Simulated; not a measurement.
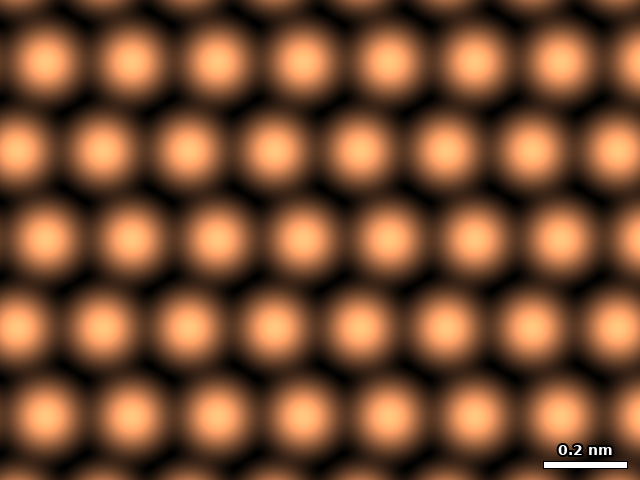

Z-contrast image of Cr (P6_3/mmc, No. 194) along [100]. Simulation: incoherent imaging, intensity Z^1.6 per atom, probe width 1.15 Å, thin sample. The probe carries 15 % of its weight in a tail 2.5 times as wide. The display is stretched by a gamma of 0.65; percentages refer to the linear signal. Atomic positions: the input geometry of a calculation; the starting structure was generated, so it need not be a known form of this composition.

**Interpret the image.**

The columns repeat on a rectangular net of 2.11 × 4.35 Å (plane group p2mg). All columns are alike (Cr). The shortest distance between visible columns is 2.11 Å in projection. Along the beam the structure repeats every 2.43 Å (by the cell; the image doesn't show it).

The calculation behind this (2 atoms in its input) needed 15 s of wall time on 2 threads (processor not recorded). The program was a development build.
